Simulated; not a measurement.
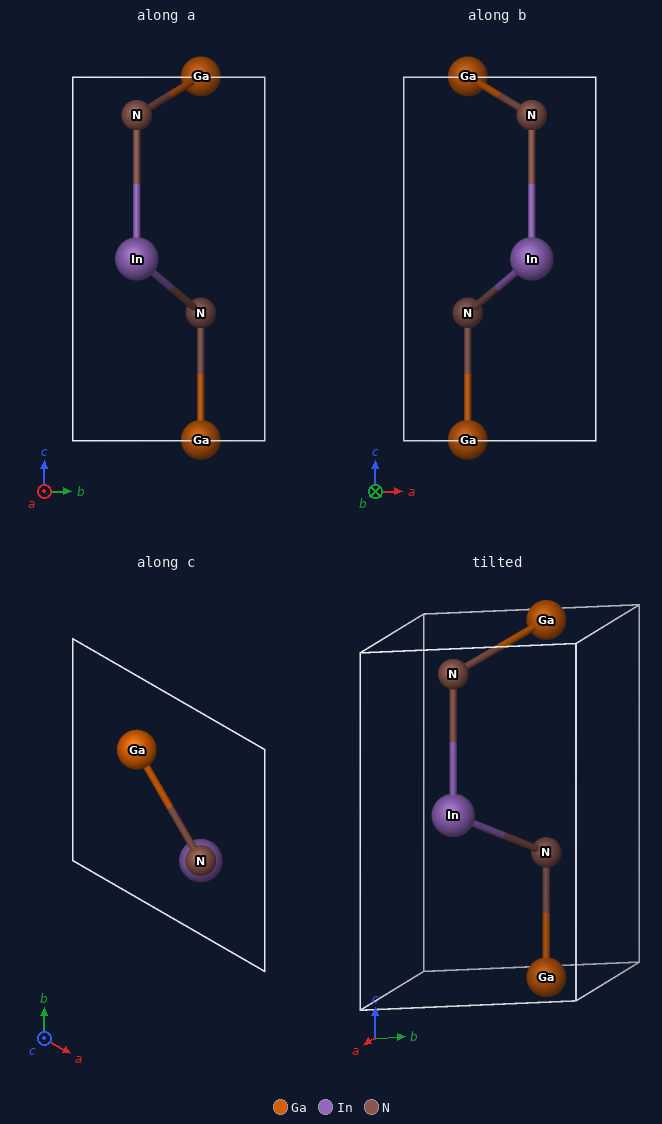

Shown here is a ball-and-stick view of the crystal, taken along the a axis, along the b axis, along the c axis and slightly off an axis. The lines enclose the conventional unit cell; boundary atoms appear with their images.

Lattice parameters: a = 3.359 Å, b = 3.359 Å, c = 5.505 Å, α = 90.00°, β = 90.00°, γ = 120.00°. Put a along x and b in the xy plane.

Q: Turn the picture into a POSCAR file, with free fractional coordinates to two decimals.

A:
```
Ga In N
1.0
     3.359    0.000    0.000
    -1.680    2.909    0.000
     0.000    0.000    5.505
Ga In N
1 1 2
Direct
  0.3333 0.6667 0.00
  0.6667 0.3333 0.50
  0.3333 0.6667 0.35
  0.6667 0.3333 0.90
```

The starting point was a structure type filled with these elements by a generator (whether the compound takes this form wasn't checked). Earlier steps of the study may have refined or changed the cell and positions. A calculation with the program used it as input.
